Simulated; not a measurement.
Input of the run:

```
crystal:
  lattice:
    - [0.0084916973, 2.7392572093, 2.7392572093]
    - [2.7392572093, 0.0084916973, 2.7392572093]
    - [2.7392572093, 2.7392572093, 0.0084916973]
  atoms:
    - { symbol: Al, position: [0.0002247993, 0.0002247993, 0.0002247993] }
    - { symbol: P, position: [0.2497752007, 0.2497752007, 0.2497752007] }
kpoints:
  mp_grid: { grid: [6, 6, 6] }
  band_path:
    path:
      - [0.0, 0.0, 0.0]
      - [-0.5, -0.5, 0.0]
      - [-0.375, -0.375, 0.25]
      - [-0.375, 0.0, 0.375]
      - [0.0, 0.0, 0.5]
      - [-0.5, -0.25, 0.25]
      - [0.0, 0.5, 0.5]
    npoints: 1
hamiltonian:
  xc: hse06
scf:
  occupations: { method: fixed }
  n_extra_bands: 4
output:
  forces: true
  stress: true
  eigenvalues: true
```

Command:
```bash
dft run input.yaml --threads 4 --pin off --max-ram 3686MiB --backend cpu --events-out ev --progress --plain --runs-dir out
```

Predict the main features of the density of states.

There is a gap; over the k points computed it is 2.26 eV (indirect; the smallest direct gap is 4.18 eV). The upper group of valence states starts about 6.1 eV under the valence-band top (which lies at −1.1 eV on this axis), with a gap beneath it; it holds about 6 electrons a cell.

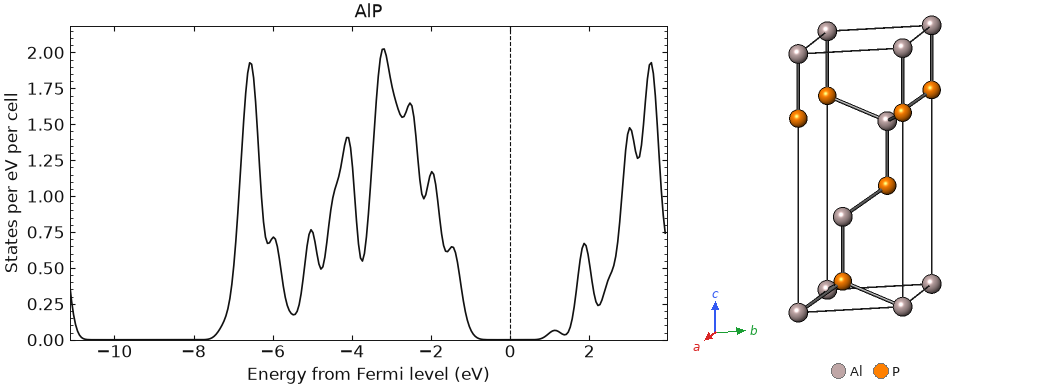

Density of states, beside the structure. Energies are counted from the Fermi level, put mid-gap where there is a gap. The curve is built from the levels of the k mesh with Gaussians 0.4 eV wide, which also blur the band edges.

Time and hardware: the HSE06 single point behind this (2 atoms in its input) needed 43 s of wall time on 4 threads of Arm Neoverse N1. The host was shared, and the program was a development build.
